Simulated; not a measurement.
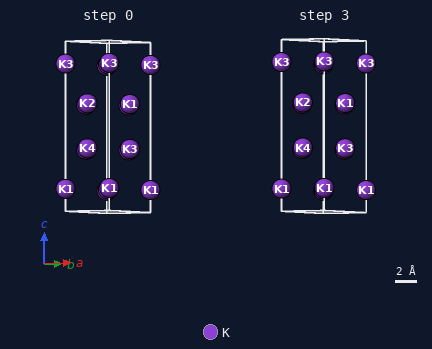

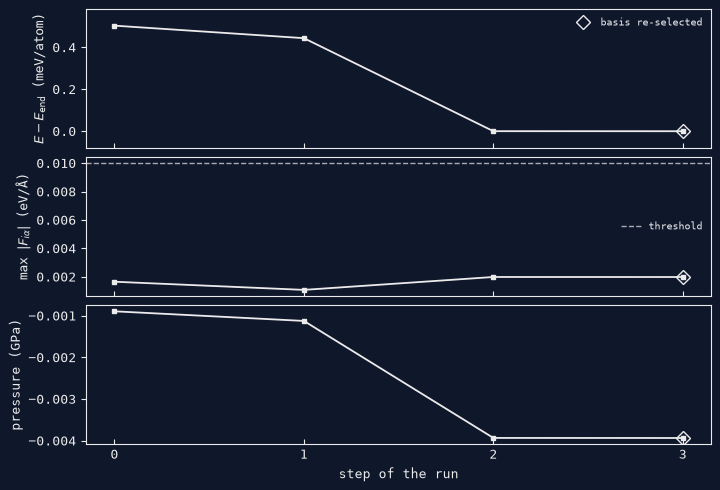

First and last geometry of a relaxation of crystalline K (built on the alpha-gallium_64 type), with the history of the run. The picture is a spheres-only view of the conventional cell (2 times the calculation's cell), seen from a free direction. Lengths and directions refer to the drawn axes.

Case: alpha-gallium type (Cmce, No. 64).

Level of theory: DFT PBE, scalar-relativistic, plane waves, PAW. (plane-wave cutoff 420 eV; k-point mesh 8 × 8 × 10; occupations gaussian; smearing width 0.1 eV; no spin polarisation; cell and atoms relaxed; force threshold 0.01 eV/Å; at most 80 steps)

**Read the history and describe the run.**

It converged. Over 2 accepted moves (3 points after the start) the energy falls by 0.5 meV per atom. Largest force component: 0.0017 eV/Å at the start, 0.002 eV/Å at the end. The pressure goes from 0.00 to 0.00 GPa. At 1 point the geometry stayed and the basis and grid were re-selected for the new cell (energy shift of less than 0.05 meV per atom at most each time). The largest moves relative to the cell, 0.011 Å, are those of K1, K2, K3 and K4. K3 goes along +c. The drawn cell changes at constant volume: a 4.885 → 4.775 Å (−2.3 %), b 7.628 → 7.730 Å (+1.3 %), c 16.254 → 16.412 Å (+1.0 %). Some distances before and after: K1–K3 4.293 → 4.314 Å, K1–K4 4.546 → 4.566 Å, K1–K2 4.529 → 4.543 Å. The space group stays Fmmm (No. 69). The run took of the order of 80 core-seconds on a shared host.

```
step  E − E(0), meV/atom  largest force component, eV/Å  pressure, GPa  volume, Å³/atom                      note
   0                0.00                         0.0017           0.00           75.717                          
   1               -0.06                         0.0011           0.00           75.723                          
   2               -0.50                         0.0020           0.00           75.733                          
   3               -0.50                         0.0020           0.00           75.733  same geometry, new basis
```
